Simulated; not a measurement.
# MoS$_{2}$: single-point calculation

MoS$_{2}$ (Fm-3m, 3 atoms in the cell), computed with DFT, r2SCAN, plane waves, PAW, no spin polarisation.

The structure was built on a prototype by a generator. The geometry comes from this level: r2SCAN.

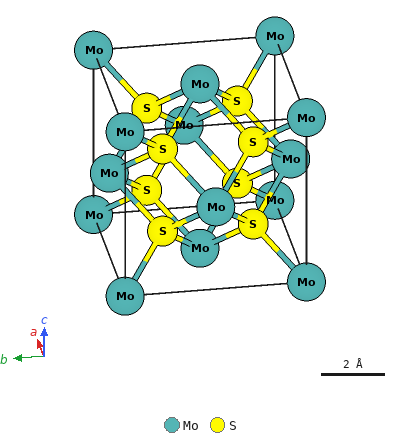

Figure 1. The input geometry (ball-and-stick view of the cell 4 times as large as that of the calculation, set on its symmetry axes, seen at an oblique angle). An atom can appear more than once, as a periodic image. Near neighbours in the periodic cell (some may lie outside the picture): Mo has 8 S at 2.54 Å; S has 4 Mo at 2.54 Å.

Key numbers

```json
{"quantity": "outcome", "value": "converged"}
{"quantity": "space group (tolerance 0.01 Å)", "value": "Fm-3m (225)"}
{"quantity": "electrons treated", "value": "26"}
{"quantity": "free energy", "value": "−6779.7408 eV"}
{"quantity": "Fermi energy", "value": "11.983 eV"}
{"quantity": "band gap", "value": "none (metallic)"}
{"quantity": "pressure", "value": "0.00 GPa"}
{"quantity": "largest force (length of the vector)", "value": "under 0.001 eV/Å"}
{"quantity": "hardware", "value": "2 threads of Arm Neoverse V2, 24 GiB of memory available, shared host"}
{"quantity": "wall time", "value": "3 s (CPU time 5.7 s)"}
{"quantity": "peak memory", "value": "0.45 GiB"}
```

Input file
```yaml
crystal:
  lattice:
    - [0.0, 2.9323968521, 2.9323968521]
    - [2.9323968521, 0.0, 2.9323968521]
    - [2.9323968521, 2.9323968521, 0.0]
  atoms:
    - { symbol: Mo, position: [0.0, 0.0, 0.0] }
    - { symbol: S, position: [0.25, 0.25, 0.25] }
    - { symbol: S, position: [0.75, 0.75, 0.75] }
kpoints:
  mp_grid: { grid: [8, 8, 8] }
  band_path:
    path:
      - [0.0, 0.0, 0.0]
      - [0.5, 0.0, 0.5]
      - [0.625, 0.25, 0.625]
      - [0.375, 0.375, 0.75]
      - [0.5, 0.5, 0.5]
      - [0.5, 0.25, 0.75]
    npoints: 1
hamiltonian:
  xc: r2scan
scf:
  occupations: { method: fermi_dirac, width: 0.02 }
  n_extra_bands: 4
output:
  forces: true
  stress: true
  eigenvalues: true
  write_density: true
  write_potential: true
  elf: true
  volumetric_format: npy
```

Launch command:
```bash
dft run input.yaml --threads 2 --pin off --max-ram 2211MiB --backend cpu --events-out ev --progress --plain --runs-dir out
```

What the program printed
```
scf.n_extra_bands = 4 over 13 filled bands (N_el = 26.0): the run solves 17 bands
Engine: dft, aarch64-unknown-linux-gnu
Pseudopotentials: kind: paw
Pseudopotential: Mo, paw, valence charge 14, recommended cutoff 500 eV (meta_gga), Mo.paw
Pseudopotential: S, paw, valence charge 6, recommended cutoff 500 eV (meta_gga), S.paw
Functional definition: r2SCAN
  parameter k0 = 0.174
  parameter k1 = 0.065
  parameter a1 = 4.9479
  exchange = r2scan_x(k0 = k0, k1 = k1, a1 = a1)
  correlation = r2scan_c
Crystal: 3 atoms, lattice volume = 50.431 Å³
Basis set: ecut = 500 eV, 1243 PW (Γ), exchange–correlation on 128×128×128 points (64 copies of the dense FFT grid, shifted against one another)
Bands: 17, of which v1, the nominal top of the filled ones, is band 13 counted from 1 (12 counted from 0)
Symmetry: 48 space group operations
Space group: Fm-3m (ITA 225), of the structure as read, at distance tolerance 3.7e-5 Å
k-points: 29 of 512
Non-local potential: Mo, projectors of the file, l = 0: 3, l = 1: 2, l = 2: 2, l = 3: 1
Non-local potential: S, projectors of the file, l = 0: 2, l = 1: 2, l = 2: 2
PAW form: soft (Blöchl's): semilocal exchange-correlation on the pseudo side does not see the compensation charge
PAW frozen core: Mo, regenerated for the run's functional (the file was generated under x = pbe(κ = 0.804, μ = 0.2195149727645171), c = pbe(β = 0.06672455060314922))
PAW frozen core: S, regenerated for the run's functional (the file was generated under x = pbe(κ = 0.804, μ = 0.2195149727645171), c = pbe(β = 0.06672455060314922))
PAW one-centre angular grid: Mo, 590 points (default); XC on 160 Gauss nodes
PAW one-centre angular grid: S, 302 points (default); XC on 160 Gauss nodes
Initial density: superposition of atomic densities (neutral atoms: chi_scale 0, normalization atom), corrected by the library's trained network
Initial wavefunctions: pseudopotential atomic-orbital guess
Functional: x = r2scan, c = r2scan; τ floored in thin density (d = 2e-4 eV/Å³)
SCF iter   1: F=—  HF=-6779.689190 eV  |F-HF|=—  |Δ(HF+E_count)|=         —  Δρ=7.37e-3  dr2=1.66e-2  dr2_τ=3.02e-2  ethr=1.77e-3  ⟨swp⟩=6.0  Hψ=2669  notcnv=0
preconditioner: auto → LDOS  [metal: Δε(μ)=0.030 eV  Ē_g=8.205 eV  σ=0.020 eV  W_gap=0.36  n_scr=14 (ndim 8)  ℏωp=22.2 eV  f_vac=0.024  D(μ)=4.12/eV (n_scr^D=58)  β→1.0]
SCF iter   2: F=—  HF=-6779.740623 eV  |F-HF|=—  |Δ(HF+E_count)|=   5.14e-2  Δρ=2.11e-3  dr2=2.89e-3  dr2_τ=2.51e-4  ethr=6.40e-5  ⟨swp⟩=2.0  Hψ=1103  notcnv=0
SCF iter   3: F=—  HF=-6779.740732 eV  |F-HF|=—  |Δ(HF+E_count)|=   1.09e-4  Δρ=1.06e-3  dr2=7.99e-4  dr2_τ=1.21e-5  ethr=1.11e-5  ⟨swp⟩=2.7  Hψ=938  notcnv=0
SCF iter   4: F=—  HF=-6779.740734 eV  |F-HF|=—  |Δ(HF+E_count)|=   2.16e-6  Δρ=3.23e-4  dr2=5.28e-5  dr2_τ=2.25e-5  ethr=3.07e-6  ⟨swp⟩=2.9  Hψ=763  notcnv=0
SCF iter   5: F=—  HF=-6779.740755 eV  |F-HF|=—  |Δ(HF+E_count)|=   2.06e-5  Δρ=1.31e-4  dr2=1.64e-5  dr2_τ=5.33e-7  ethr=2.03e-7  ⟨swp⟩=2.0  Hψ=869  notcnv=0
SCF iter   6: F=—  HF=-6779.740754 eV  |F-HF|=—  |Δ(HF+E_count)|=   6.65e-7  Δρ=2.39e-5  dr2=2.30e-7  dr2_τ=3.60e-8  ethr=6.31e-8  ⟨swp⟩=1.9  Hψ=542  notcnv=0
SCF iter   7: F=-6779.740755 eV  HF=-6779.740755 eV  |F-HF|=2.71e-9  |Δ(HF+E_count)|=   2.50e-7  Δρ=2.76e-6  dr2=2.83e-9  dr2_τ=5.40e-10  ethr=3.85e-10  ⟨swp⟩=9.8  Hψ=3683  notcnv=0
SCF 1 converged in 7 iterations: F = -6779.740755 eV  dr2 = 2.83e-9
  greatest PAW one-centre occupation: 0.997 electrons in one spin orbital (limit 2), on the Mo atom at site 0 (counted from 0), in its partial waves of l = 0
NSCF: frozen V_eff on 6 k-points
SCF converged after 7 iterations
Free energy (F): -6779.740755 eV
Harris-Foulkes:  -6779.740755 eV  (|F-HF|=2.71e-9)
Internal energy: -6779.734465 eV  (E = F + TS)
E sigma→0 (E₀):  -6779.737610 eV
Entropy (-TS):   -0.006290 eV (-2.097 meV/atom)
Fermi energy:    11.983344 eV
--- Per-component energies (eV) ---
  E_band       = -137.641660
  E_kinetic    = 654.860699
  E_local      = -1382.739928  (includes V_loc(G=0)·N_el)
  E_nonlocal   = 200.174347
  E_hartree    = 481.862100
  E_xc         = -361.656029
  E_vxc        = -444.438410  (∫ρ·V_xc dr)
  E_paw        = -4436.239815  (= ΣΔE_a)
  E_vpaw       = -154.716818  (= ΣTr[D̂ρ^β])
  E_aug_tail   = 0.000005  (compensation charges beyond the density's cutoff)
  E_vtau       = 25.493313  (kinetic-family band-sum trace: ∫τ·v_τ [+ j·A + Jᵃ·Aᵃ] dr)
  E_ewald      = -1935.555107
  E_core_change = -0.440737  (= ΣΔE_core)
  E_smearing   = -0.006290  (= −TS)
  E_closure    = -0.000000  (closes the sum)
  Σ components = -6779.740755   (vs F -6779.740755, Δ=0.00e0)
--- Forces (eV/Å), atoms counted from 1 ---
  atom   1  Mo    -0.00000000    -0.00000000     0.00000000
  atom   2  S      0.00000000    -0.00000000    -0.00000000
  atom   3  S      0.00000000    -0.00000000     0.00000000
  max |Σ_I F_I| component: 4.63e-17 eV/Å
--- Stress (GPa, compression-positive) ---
       -0.003448      -0.000000      -0.000000
        0.000000      -0.003448       0.000000
        0.000000       0.000000      -0.003448
  P = ⅓ Tr σ = -0.0034 GPa (-0.034 kbar)
--- Band table (eV; the first three rows and the last of 29) ---
  k-point 0: bands = ["-51.0888", "-24.4400", "-24.4400", "-24.4400", "-4.1736", "0.6052", "5.5902", "5.5902", "5.5902", "10.9820", "10.9820", "11.3367", "11.3367", "11.3367", "16.3651", "16.3651", "16.3651"]
  k-point 1: bands = ["-51.0886", "-24.4464", "-24.4409", "-24.4409", "-4.0087", "0.2455", "5.7110", "5.7110", "6.1362", "10.1743", "10.1743", "10.8041", "12.0274", "12.0274", "15.0544", "15.8925", "15.8925"]
  k-point 2: bands = ["-51.0880", "-24.4616", "-24.4432", "-24.4432", "-3.5497", "-0.4985", "6.0293", "6.0293", "7.3039", "9.4029", "9.4029", "9.6293", "12.2110", "12.2110", "13.9159", "15.6796", "15.6796"]
  k-point 28: bands = ["-51.0865", "-24.4695", "-24.4695", "-24.4547", "-1.8380", "-1.8380", "5.1192", "5.3115", "7.9959", "7.9959", "9.3825", "11.8742", "12.4083", "12.4786", "14.1170", "14.1170", "16.0997"]
```

File bands.tsv
```
# k_distance	band_0	band_1	band_2	band_3	band_4	band_5	band_6	band_7	band_8	band_9	band_10	band_11	band_12	band_13	band_14	band_15	band_16
# fermi_ev = 11.983344
# lock_threshold_ev = 1e-6
# [0, 0, 0] at k_distance = 0.000000
# [0.5, 0, 0.5] at k_distance = 1.071340
# [0.625, 0.25, 0.625] at k_distance = 1.450115
# [0.375, 0.375, 0.75] at k_distance = 2.106174
# [0.5, 0.5, 0.5] at k_distance = 2.762233
# [0.5, 0.25, 0.75] at k_distance = 3.519784
# levels_relative_to = fermi_ev
# free_energy_ev = -6779.740755
# largest_residual_norms_ev = 9.168e-4 2.002e-4 1.097e-3 1.868e-4 1.456e-3 1.152e-3 1.523e-3 1.266e-3 1.490e-3 1.397e-3 1.654e-3 6.620e-4 1.429e-3 9.444e-4 9.818e-4 1.415e-3 1.567e-3
0.000000	-63.072138	-36.423353	-36.423353	-36.423353	-16.156966	-11.378110	-6.393117	-6.393117	-6.393117	-1.001342	-1.001342	-0.646657	-0.646657	-0.646657	4.381709	4.381709	4.381709
1.071340	-63.069906	-36.467606	-36.438044	-36.438044	-14.161923	-13.405376	-7.701504	-5.372771	-5.372771	-2.672766	-2.672766	-0.663765	0.063310	0.870561	1.863179	3.597003	3.597003
1.450115	-63.069947	-36.459265	-36.447550	-36.435359	-13.962019	-13.721909	-7.226447	-5.624366	-5.112235	-3.428295	-2.459292	-0.150192	0.103263	0.208860	1.984048	3.188065	3.420199
2.106174	-63.069947	-36.459265	-36.447550	-36.435359	-13.962019	-13.721909	-7.226447	-5.624366	-5.112235	-3.428295	-2.459292	-0.150192	0.103263	0.208860	1.984048	3.188065	3.420199
2.762233	-63.070450	-36.466194	-36.429599	-36.429599	-14.374087	-13.783643	-5.420149	-5.420149	-3.942330	-3.205851	-3.174136	-3.174136	-0.492753	-0.492753	1.725766	4.084602	4.084602
3.519784	-63.069887	-36.452804	-36.452804	-36.438075	-13.821341	-13.821341	-6.864151	-6.671817	-3.987417	-3.987417	-2.600889	-0.109171	0.424956	0.495223	2.133630	2.133630	4.116382
```

File rho_z.tsv
```
# z_ang	rho[e/angstrom^3]
# format = dft-planar-average/11
# lattice	0.000000000	2.932396852	2.932396852
# lattice	2.932396852	0.000000000	2.932396852
# lattice	2.932396852	2.932396852	0.000000000
# sites	3
# site	42	0.000000000	0.000000000	0.000000000
# site	16	1.466198426	1.466198426	1.466198426
# site	16	4.398595278	4.398595278	4.398595278
0.000000	9.487081e-1
0.129595	9.406272e-1
0.259190	9.120404e-1
0.388785	8.550944e-1
0.518379	7.683804e-1
0.647974	6.622062e-1
0.777569	5.547708e-1
0.907164	4.631145e-1
1.036759	3.963907e-1
1.166354	3.539058e-1
1.295949	3.281894e-1
1.425543	3.110248e-1
1.555138	2.965606e-1
1.684733	2.818480e-1
1.814328	2.674937e-1
1.943923	2.566202e-1
2.073518	2.525220e-1
2.203113	2.566202e-1
2.332707	2.674937e-1
2.462302	2.818480e-1
2.591897	2.965606e-1
2.721492	3.110248e-1
2.851087	3.281894e-1
2.980682	3.539058e-1
3.110277	3.963907e-1
3.239871	4.631145e-1
3.369466	5.547708e-1
3.499061	6.622062e-1
3.628656	7.683804e-1
3.758251	8.550944e-1
3.887846	9.120404e-1
4.017441	9.406272e-1
```

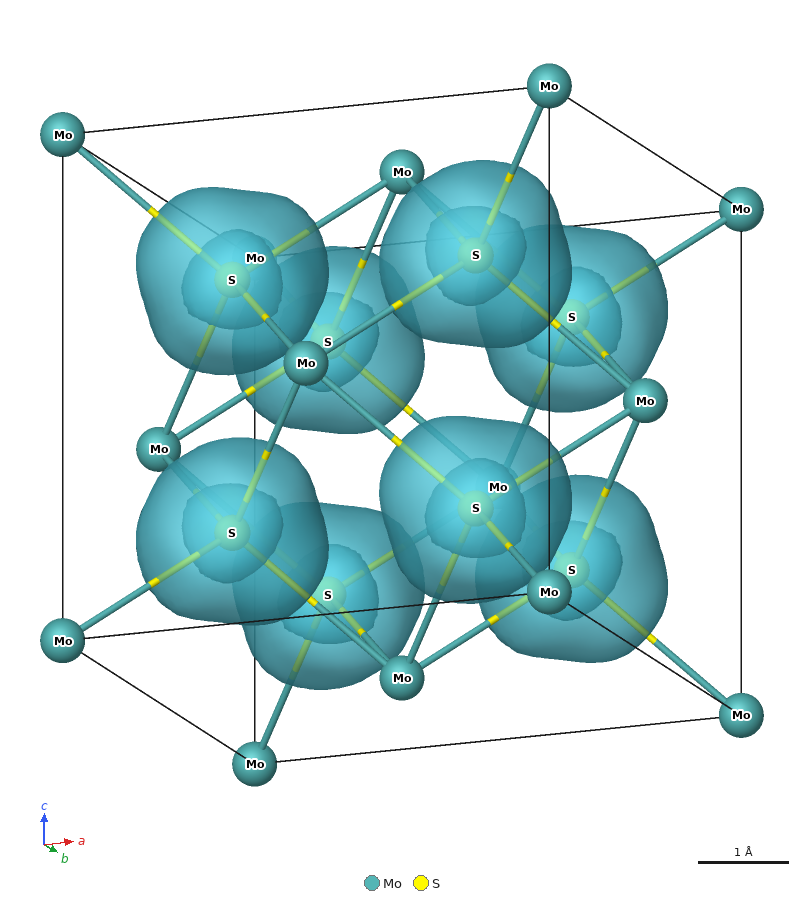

Figure 2. Isosurface of the ELF at 0.7 (cyan), seen at an oblique angle. Core shells and regions of very low density are left out. Sticks mark near contacts. The outline is the cell set on symmetry axes. Along the contacts the grid gives the following. Mo–S (2.54 Å): the ELF is about 0.45 at the midpoint. The plotted fields are those of the smooth pseudo-waves, so they aren't physical inside the PAW spheres.

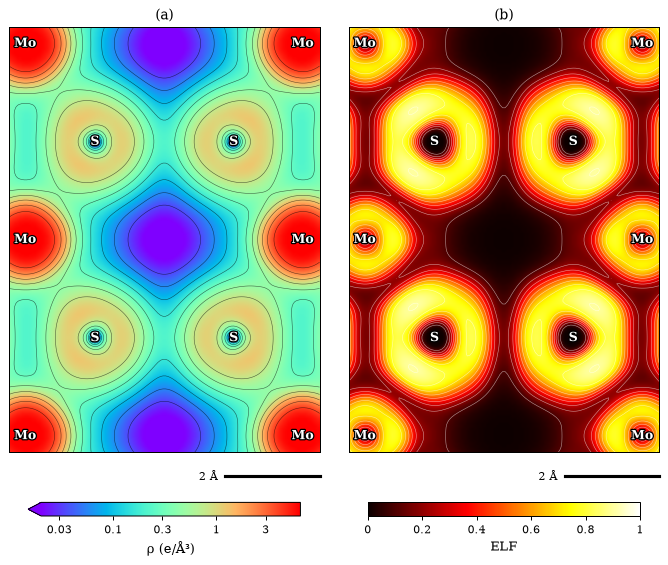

Figure 3. (a) valence charge density (pseudo); (b) electron localisation function on the (011) plane of the conventional cell. Mo–S (2.54 Å): ρ at the midpoint is about 0.47 e/Å³; the ELF is about 0.40 at the midpoint. Away from the nuclei the density in this plane falls to 0.01 e/Å³ at its lowest. The strong features right at Mo lie inside the PAW spheres (semicore, d or f shells) and say nothing about bonding.
